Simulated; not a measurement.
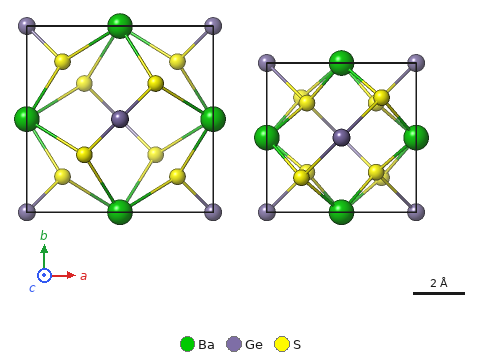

Two geometries of solid Ba2GeS4 (built on the Cu2HgI4-121 type type), drawn at one scale. One is the start of a relaxation, the other its converged end. The picture is a ball-and-stick view of the conventional cell (2 times the calculation's cell), seen along the c axis. Lengths and directions refer to the drawn axes.

All numbers below come from an electronic-structure code, DFT, PBEsol, plane waves, PAW. Set-up: plane-wave cutoff 420 eV; k-point mesh 6 × 6 × 6; occupations fermi dirac; smearing width 0.03 eV; no spin polarisation; cell and atoms relaxed; force threshold 0.01 eV/Å; at most 120 steps.

### Which geometry has the lower energy?

The left one is the relaxed one. The largest moves relative to the cell, 0.85 Å, are those of S atoms. Ge and Ba stay in place. Cell: a = b 5.876 → 7.332 Å (+24.8 %), c 12.138 → 9.705 Å (−20.0 %). Volume +24.5 %. Near-neighbour distances that change, for instance: Ge–S 2.755 → 2.225 Å, Ba–S 2.519 → 3.018 Å. Among the angles between lasting bonds that change: S–Ge–S 108.1° → 126.2°, S–Ba–S 111.6° → 123.9°, S–Ge–S 110.2° → 101.8°. The space group stays I-42m (No. 121). Over 13 accepted moves (15 points after the start) the energy falls by 9.582 eV per cell of the calculation. The largest force component goes from 4.4 to 0.0041 eV/Å. Pressure: 13.58 GPa at the start and −0.01 GPa at the end. At 2 points the geometry stayed and the basis and grid were re-selected for the new cell (energy shift of 0.121 eV per cell of the calculation at most each time). The run took 100 s on 4 threads of Arm Neoverse V2, with other jobs on the host, peak memory 0.7 GiB.
